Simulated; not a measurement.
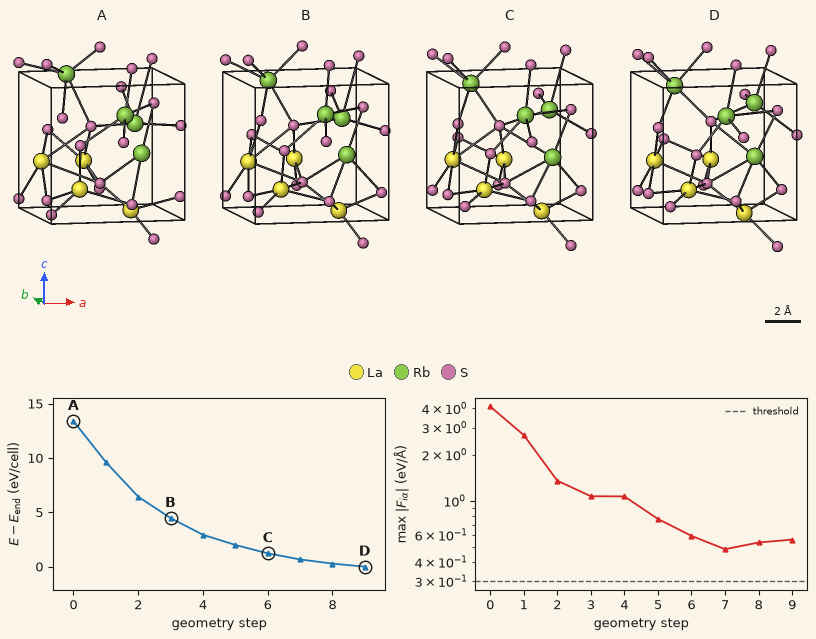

Frames of a relaxation of an amorphous cell of composition RbLaS2 (coarse preliminary run), marked on the history of the run. Style: ball-and-stick. Shown: the cell of the calculation, slightly off an axis.

These are results of DFT PBEsol, scalar-relativistic, plane waves, PAW, not measurements.

The input:
```yaml
crystal:
  lattice:
    - [8.009736482, 0.0, 0.0]
    - [0.0, 8.009736482, 0.0]
    - [0.0, 0.0, 8.009736482]
  atoms:
    - { symbol: La, position: [0.2662510236, 0.2196968449, 0.221049903] }
    - { symbol: La, position: [0.1224233409, 0.8073637635, 0.3626071457] }
    - { symbol: La, position: [0.7430179249, 0.6019383011, 0.0108295442] }
    - { symbol: La, position: [0.4713658582, 0.9402157329, 0.3413100001] }
    - { symbol: Rb, position: [0.3198810466, 0.846431409, 0.99330791] }
    - { symbol: Rb, position: [0.5772709986, 0.0979008236, 0.7714416976] }
    - { symbol: Rb, position: [0.744120911, 0.2748392273, 0.4654022458] }
    - { symbol: Rb, position: [0.8509319356, 0.9185592287, 0.606241498] }
    - { symbol: S, position: [0.206627361, 0.5044781756, 0.71238789] }
    - { symbol: S, position: [0.2469173564, 0.1212584237, 0.5542237372] }
    - { symbol: S, position: [0.5303763756, 0.6772602888, 0.2040832034] }
    - { symbol: S, position: [0.6576567877, 0.2176927994, 0.0979637974] }
    - { symbol: S, position: [0.1019176348, 0.5546315673, 0.1041360416] }
    - { symbol: S, position: [0.032019858, 0.1291225291, 0.05116318] }
    - { symbol: S, position: [0.8634581719, 0.3858594769, 0.8185656105] }
    - { symbol: S, position: [0.4782409758, 0.738194344, 0.6163362993] }
basis:
  ecutwfc: 420
kpoints:
  mp_grid: { grid: [1, 1, 1] }
hamiltonian:
  xc: pbesol
scf:
  occupations: { method: gaussian, width: 0.1 }
  convergence: { dr2_threshold: 0.0001 }
output:
  forces: true
  stress: false
  eigenvalues: true
relax:
  adjacent_minimum: "off"
  f_tol: 0.3
  max_steps: 10
```

Run as
```bash
dft run input.yaml --threads 8 --pin off --max-ram 14336MiB --backend cpu --events-out ev --progress --plain --runs-dir out
```

Q: What happens along the run?

A: The relaxation stopped without meeting its thresholds, so the last structure isn't shown to be converged. It used up its limit of 10 steps. Rb8 moves most: 1.28 Å roughly along [1 0 2]. Largest moves by element: Rb 1.28 Å, S 1.12 Å, La 0.89 Å. The lattice vectors keep their values. Among the contacts that change: Rb7–S13 4.649 → 3.100 Å, Rb7–Rb8 3.186 → 4.696 Å, Rb5–Rb8 4.905 → 3.425 Å, Rb7–S9 4.585 → 3.257 Å. New near contacts form: La1–S11 (4.23 → 3.09 Å), La2–S9 (3.77 → 3.08 Å), Rb7–S13 (4.65 → 3.10 Å), Rb7–S9 (4.58 → 3.26 Å). Among the angles between lasting bonds that change: S10–Rb8–S16 174.6° → 131.8°, S13–Rb5–S16 106.1° → 145.8°, La3–S15–Rb6 106.7° → 67.3°. Over 9 geometry steps the energy falls by 13.405 eV per cell of the calculation. Largest force component: 4.1 eV/Å at the start, 0.56 eV/Å at the end. The run took 17 s on 8 threads of Arm Neoverse V2 (shared host), peak memory 0.56 GiB. From step 0 to 3: La and S atoms move most (0.49 Å), energy −8.931 eV per cell of the calculation. From step 3 to 6: Rb8 moves most (0.54 Å), energy −3.242 eV per cell of the calculation. From step 6 to 9: S16 moves most (0.54 Å), energy −1.232 eV per cell of the calculation.

Limits of the set-up: the periodic images lie only 8.0 Å apart, so the values are limited by the cell's size.
